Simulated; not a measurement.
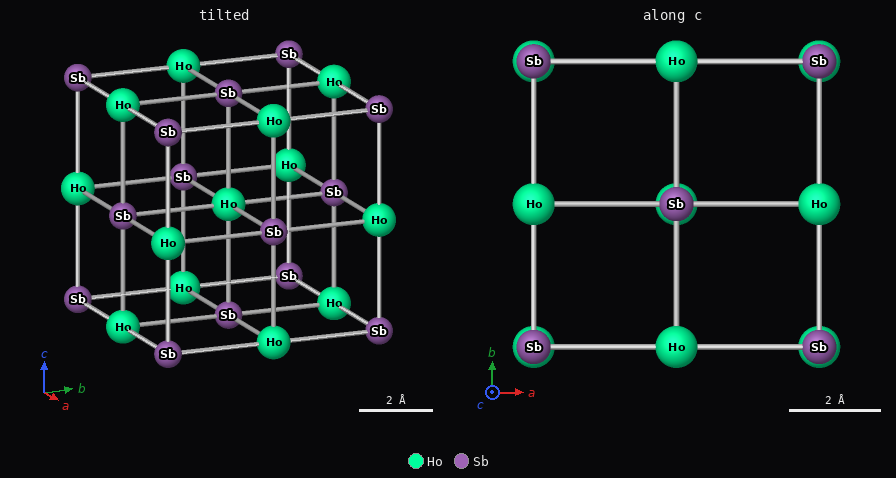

Ball-and-stick representation of a periodic structure, projected slightly off an axis and along the c axis. Thin lines show the conventional unit cell, with boundary atoms drawn in all their periodic places.

Cell parameters: a = 6.34 Å, b = 6.34 Å, c = 6.34 Å, α = 90.00°, β = 90.00°, γ = 90.00°.

Bond cut-offs: Ho–Sb up to 3.99 Å (cut-off distances).

### Which compound is drawn?

HoSb. The cell holds 4 Ho, 4 Sb, counting shared atoms by their share.

### To which lattice type does it belong?

Face-centred cubic.

### What is the name of this structure type?

Rock salt (NaCl type).

### How do the bonded atoms link up through the crystal?

The bonds build a three-dimensional framework.

Source of the structure: a structure type known for this compound. The cell was then strained or its atoms displaced on purpose. It was set up as input for a calculation with the program.

Run time: the r2SCAN single point behind this (2 atoms in its input) was stopped at its time limit after 8.2 min of wall time on 4 threads of Arm Neoverse V1, with a peak memory of 3.9 GiB. The host was shared with other jobs. The program was a development build.
